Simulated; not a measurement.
System: InBi (a slab or sheet, periodic in two directions).

Structure:
```yaml
crystal:
  lattice:
    - [4.77053, 0.00000, 0.00000]
    - [-2.38527, 4.13140, 0.00000]
    - [0.00000, 0.00000, 28.00000]
  atoms:
    - { symbol: In, position: [0.33333, 0.66667, 0.51553] }
    - { symbol: Bi, position: [0.66667, 0.33333, 0.48447] }
```

Calculation: a free-standing sheet in an external electric field along +c, atoms held, the sheet is isolated along c, plane waves with PAW datasets, Γ-centred k mesh. Level: PBE with D3(BJ), no spin polarisation.

- wave cutoff: 420 eV
- k mesh: 9×9×1
- occupations: Gaussian
- smearing width: 0.01 eV
- cell kind: slab
- boundary: isolated

Describe the result: the energy change against field along the normal. The field along the normal takes the values −0.20, 0.00, 0.10, 0.20, 0.35 V/Å.

A parabola through the points at small field, E = −pF − αF²/2, gives a polarisability α of 0.41 e·Å²/V per cell and a dipole p of 0.045 e·Å, which tilts the curve. The energy change falls from 0.82 meV/cell at field along the normal −0.20 V/Å to −40.94 meV/cell at 0.35 V/Å.

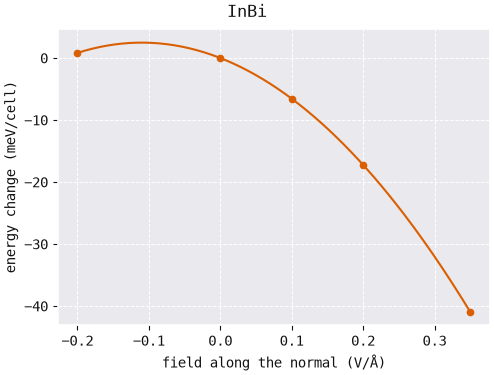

Limits of the calculation: a crossing between the sampled k points may be missed; odd k mesh can miss points on the zone edge.

Time and hardware: 4 timed runs behind this (PBE+D3(BJ) single point; inputs of 2 atoms) took 26 to 29 s of wall time each, on one thread (processor not recorded). Launch command: `dft run input.yaml --threads 1 --pin off --max-ram 3072MiB --backend cpu --events-out ev --progress --plain --runs-dir out`. The program was a development build.
